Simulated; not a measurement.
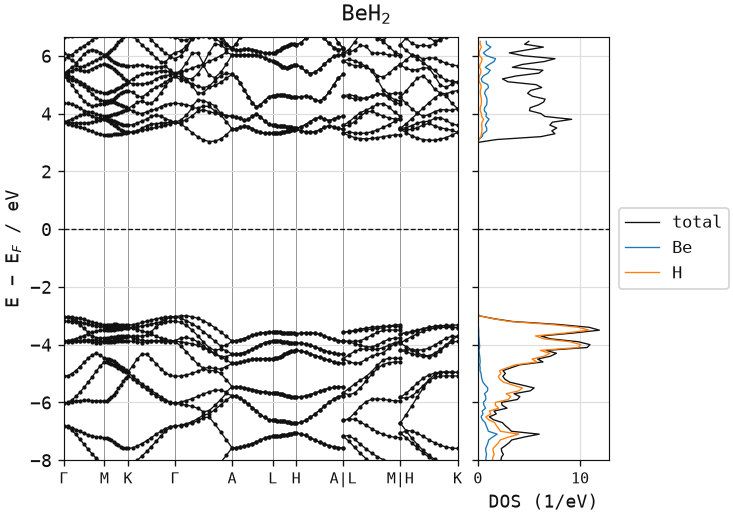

Describe the figure.

Band structure and density of states of BeH$_{2}$, space group P6_5, 18 atoms in the cell. DFT PBE, scalar-relativistic, plane waves, PAW, no spin polarisation, 6×6×6 k mesh, 420 eV cutoff, Gaussian smearing of 0.02 eV. Energies are counted from the Fermi level. The partial curves are projected on Löwdin-orthogonalised atomic shells; they sum to less than the total at higher energies, where shells without a projector contribute.

The bands leave a gap. The gap along this path is 6.04 eV and indirect, from the valence-band top between Γ and A to the conduction-band bottom between Γ and A; the smallest direct gap is 6.26 eV, between Γ and A. The top valence band spans 0.9 eV and the lowest conduction band 0.7 eV. The direct gaps are 6.57 eV at M, 7.07 eV at H and 6.67 eV at K. By projected weight, the top eV of the valence band is H almost alone.

The structure is an invented one, so it need not be a known or stable phase.

The PBE single point behind this (18 atoms in its input) needed 2.6 min of wall time on one thread of Arm Neoverse V1, with a peak memory of 0.7 GiB. The host was shared, so the time is rough. The program was a development build.
